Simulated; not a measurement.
# Mending a single-point calculation on SiC

System: SiC (2 atoms in the cell).
Method of run 1: DFT, PBE, plane waves, PAW, no spin polarisation.

The structure was built on a prototype by a generator. Some settings of this run were made unusual or wrong on purpose. The geometry comes from this level: r2SCAN. Text and figures count atoms from 1; the logs count them from 0 in places.

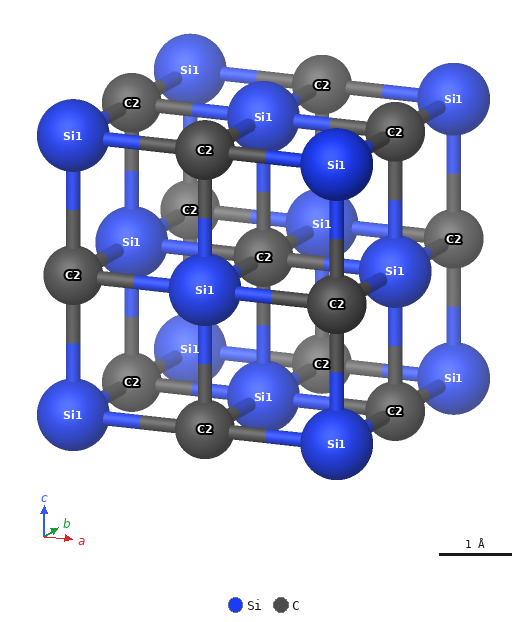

**Figure 1.** The structure (ball-and-stick view of the cell 4 times as large as that of the calculation, set on its symmetry axes, seen slightly off an axis; atoms are numbered from 1 in the order of the input). Near neighbours in the crystal (not all of them lie inside the picture): Si has 6 C at 2.01 Å; C has 6 Si at 2.01 Å.

**The input, run 1**
```yaml
crystal:
  lattice:
    - [0.0, 2.0138689999, 2.0138689999]
    - [2.0138689999, 0.0, 2.0138689999]
    - [2.0138689999, 2.0138689999, 0.0]
  atoms:
    - { symbol: Si, position: [0.0, 0.0, 0.0] }
    - { symbol: C, position: [0.5, 0.5, 0.5] }
kpoints:
  mp_grid: { grid: [8, 8, 8] }
hamiltonian:
  xc: pbe
scf:
  occupations: { method: fermi_dirac, width: 0.02 }
  n_extra_bands: 4
  max_iter: 76
output:
  forces: true
  stress: true
  eigenvalues: true
basis:
  ecutwfc: 120
```

Launched with:
```bash
dft run input.yaml --threads 4 --pin off --max-ram 3686MiB --backend cpu --events-out ev --progress --plain --runs-dir out
```

Hardware: 4 threads of Intel Xeon (Granite Rapids), 192 GiB of memory available, shared host.

**Output, shortened to warnings, some set-up lines, iterations and results (run 1)**
```
Warning: basis.ecutwfc = 120 eV is below the records' recommended 420 eV, and the density's cutoff is lower with it unless basis.ecutrho_ratio is high enough to keep the records' density cutoff: compare with a run at a higher cutoff
Basis set: ecut = 120 eV, 59 PW (Γ), exchange–correlation on 24×24×24 points (8 copies of the dense FFT grid, shifted against one another)
Symmetry: 48 space group operations
k-points: 29 of 512
Initial density: superposition of atomic densities (neutral atoms: chi_scale 0, normalization atom), corrected by the library's trained network
[...]
SCF iter   1: F=—  HF=-879.055643 eV  |F-HF|=—  |Δ(HF+E_count)|=         —  Δρ=1.28e-1  dr2=1.91e0  ethr=1.77e-3  ⟨swp⟩=4.2  Hψ=1484  notcnv=0
SCF iter   2: F=—  HF=-878.499702 eV  |F-HF|=—  |Δ(HF+E_count)|=   5.56e-1  Δρ=6.85e-2  dr2=5.08e-1  ethr=1.77e-3  ⟨swp⟩=2.7  Hψ=684  notcnv=0
SCF iter   3: F=—  HF=-878.297166 eV  |F-HF|=—  |Δ(HF+E_count)|=   2.03e-1  Δρ=1.76e-3  dr2=2.34e-4  ethr=1.77e-3  ⟨swp⟩=2.1  Hψ=463  notcnv=0
SCF iter   4: F=—  HF=-878.297128 eV  |F-HF|=—  |Δ(HF+E_count)|=   3.80e-5  Δρ=3.64e-4  dr2=5.77e-6  ethr=2.92e-6  ⟨swp⟩=2.3  Hψ=446  notcnv=0
SCF iter   5: F=—  HF=-878.297193 eV  |F-HF|=—  |Δ(HF+E_count)|=   6.58e-5  Δρ=3.52e-5  dr2=1.01e-7  ethr=7.21e-8  ⟨swp⟩=2.2  Hψ=350  notcnv=0
SCF iter   6: F=-878.297193 eV  HF=-878.297193 eV  |F-HF|=3.66e-10  |Δ(HF+E_count)|=   6.51e-9  Δρ=5.50e-6  dr2=2.81e-9  ethr=1.25e-9  ⟨swp⟩=3.4  Hψ=727  notcnv=0
SCF 1 converged in 6 iterations: F = -878.297193 eV  dr2 = 2.81e-9
SCF converged after 6 iterations
Free energy (F): -878.297193 eV
Harris-Foulkes:  -878.297193 eV  (|F-HF|=3.66e-10)
Internal energy: -878.296396 eV  (E = F + TS)
E sigma→0 (E₀):  -878.296795 eV
Entropy (-TS):   -0.000797 eV (-0.399 meV/atom)
Fermi energy:    15.347833 eV
--- Per-component energies (eV) ---
  E_band       = 59.189893
  E_kinetic    = 134.822266
  E_local      = -31.440077  (includes V_loc(G=0)·N_el)
  E_nonlocal   = 45.995389
  E_hartree    = 14.380593
  E_xc         = -108.948008
  E_vxc        = -113.994026  (∫ρ·V_xc dr)
  E_paw        = -608.507075  (= ΣΔE_a)
  E_vpaw       = -4.953004  (= ΣTr[D̂ρ^β])
  E_aug_tail   = -0.001784  (compensation charges beyond the density's cutoff)
  E_ewald      = -324.597700
  E_smearing   = -0.000797  (= −TS)
  E_closure    = -0.000000  (closes the sum)
  Σ components = -878.297193   (vs F -878.297193, Δ=0.00e0)
--- Forces (eV/Å), atoms counted from 1 ---
  atom   1  Si    -0.00000000     0.00000000    -0.00000000
  atom   2  C      0.00000000    -0.00000000     0.00000000
  max |Σ_I F_I| component: 1.08e-30 eV/Å
--- Stress (GPa, compression-positive) ---
       35.637934      -0.000000      -0.000000
       -0.000000      35.637934      -0.000000
        0.000000      -0.000000      35.637934
  P = ⅓ Tr σ = 35.6379 GPa (356.379 kbar)
```

What went wrong, and how is the input to be mended?

Some settings of this run were drawn to be unusual or wrong. It converged; results that depend on the unusual settings are not reference values. Warnings of the run: the cutoff is below the recommended one.

A run of the same system that converges differs from this input as follows (lines with − go, lines with + come):
```diff
-  max_iter: 76
-basis:
-  ecutwfc: 120
```

**Output, shortened to warnings, some set-up lines, iterations and results (run 2)**
```
Basis set: ecut = 420 eV, 331 PW (Γ), exchange–correlation on 40×40×40 points (8 copies of the dense FFT grid, shifted against one another)
Symmetry: 48 space group operations
k-points: 29 of 512
Initial density: superposition of atomic densities (neutral atoms: chi_scale 0, normalization atom), corrected by the library's trained network
[...]
SCF iter   1: F=—  HF=-885.678515 eV  |F-HF|=—  |Δ(HF+E_count)|=         —  Δρ=8.42e-3  dr2=1.27e-2  ethr=1.77e-3  ⟨swp⟩=5.8  Hψ=1772  notcnv=0
SCF iter   2: F=—  HF=-885.675853 eV  |F-HF|=—  |Δ(HF+E_count)|=   2.66e-3  Δρ=3.87e-3  dr2=2.69e-3  ethr=1.59e-4  ⟨swp⟩=1.9  Hψ=506  notcnv=0
SCF iter   3: F=—  HF=-885.675187 eV  |F-HF|=—  |Δ(HF+E_count)|=   6.66e-4  Δρ=3.47e-4  dr2=1.99e-5  ethr=3.36e-5  ⟨swp⟩=2.7  Hψ=433  notcnv=0
SCF iter   4: F=—  HF=-885.675180 eV  |F-HF|=—  |Δ(HF+E_count)|=   7.11e-6  Δρ=4.33e-5  dr2=1.41e-7  ethr=2.48e-7  ⟨swp⟩=2.3  Hψ=346  notcnv=0
SCF iter   5: F=-885.675180 eV  HF=-885.675180 eV  |F-HF|=4.03e-10  |Δ(HF+E_count)|=   1.02e-7  Δρ=2.38e-6  dr2=3.52e-10  ethr=1.76e-9  ⟨swp⟩=2.2  Hψ=347  notcnv=0
SCF iter   6: F=-885.675180 eV  HF=-885.675180 eV  |F-HF|=1.31e-11  |Δ(HF+E_count)|=  3.36e-10  Δρ=3.16e-7  dr2=1.79e-11  ethr=4.40e-12  ⟨swp⟩=1.0  Hψ=702  notcnv=0
SCF 1 converged in 6 iterations: F = -885.675180 eV  dr2 = 1.79e-11
SCF converged after 6 iterations
Free energy (F): -885.675180 eV
Harris-Foulkes:  -885.675180 eV  (|F-HF|=1.31e-11)
Internal energy: -885.674422 eV  (E = F + TS)
E sigma→0 (E₀):  -885.674801 eV
Entropy (-TS):   -0.000758 eV (-0.379 meV/atom)
Fermi energy:    14.420265 eV
--- Per-component energies (eV) ---
  E_band       = 56.527207
  E_kinetic    = 140.561213
  E_local      = -52.058654  (includes V_loc(G=0)·N_el)
  E_nonlocal   = 49.813512
  E_hartree    = 19.352082
  E_xc         = -106.904776
  E_vxc        = -111.441017  (∫ρ·V_xc dr)
  E_paw        = -611.840110  (= ΣΔE_a)
  E_vpaw       = -9.051992  (= ΣTr[D̂ρ^β])
  E_aug_tail   = 0.000011  (compensation charges beyond the density's cutoff)
  E_ewald      = -324.597700
  E_smearing   = -0.000758  (= −TS)
  E_closure    = -0.000000  (closes the sum)
  Σ components = -885.675180   (vs F -885.675180, Δ=0.00e0)
--- Forces (eV/Å), atoms counted from 1 ---
  atom   1  Si    -0.00000000     0.00000000     0.00000000
  atom   2  C      0.00000000    -0.00000000     0.00000000
  max |Σ_I F_I| component: 3.29e-30 eV/Å
--- Stress (GPa, compression-positive) ---
        6.090735       0.000000      -0.000000
        0.000000       6.090735       0.000000
       -0.000000       0.000000       6.090735
  P = ⅓ Tr σ = 6.0907 GPa (60.907 kbar)
```

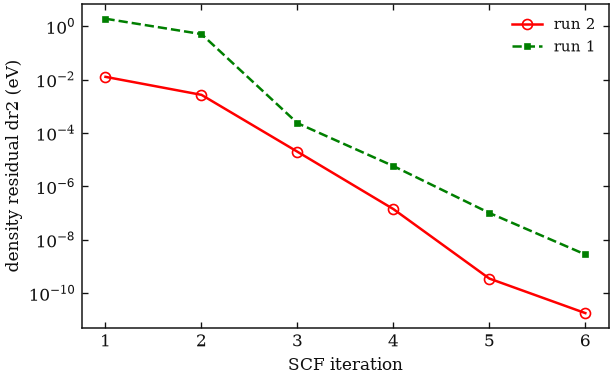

**Figure 2.** Convergence of the two runs: density residual dr2 against the SCF iteration. Run 2 takes 6 iterations in all, and run 1 takes 6.

**The two runs side by side**

| quantity | run 1 | run 2 |
| --- | --- | --- |
| outcome | converged | converged |
| free energy per atom (eV) | −439.1486 | −442.8376 |
| gap on the mesh (eV) | 0.00 | 0.00 |
| pressure (GPa) | 35.64 | 6.09 |
| largest force (eV/Å) | 0.000 | 0.000 |
| SCF iterations | 6 | 6 |
| irreducible k-points | 29 | 29 |
| plane waves at Γ | 59 | 331 |

The free energy of run 2 is 3689.0 meV per atom lower, which comes mainly from the change of cutoff or grids; a solver setting shouldn't move a converged energy. The pressure goes from 35.64 to 6.09 GPa. More plane waves can only lower the energy of a fixed Hamiltonian, so the higher cutoff gives the lower value. The number of SCF iterations is the same. The plane waves at Γ go from 59 to 331.

Notes on run 2: The cell is under a pressure of 6.1 GPa at this level, so it is not at its volume of zero pressure.

Time and hardware: of two timed runs behind this (inputs of 2 atoms), the shorter needed 0.18 s of wall time and the longer 0.22 s, on 4 threads of Intel Xeon 6975P-C (Granite Rapids). For example: PBE single point, 0.22 s. The machines were shared with other jobs. The program was a development build.
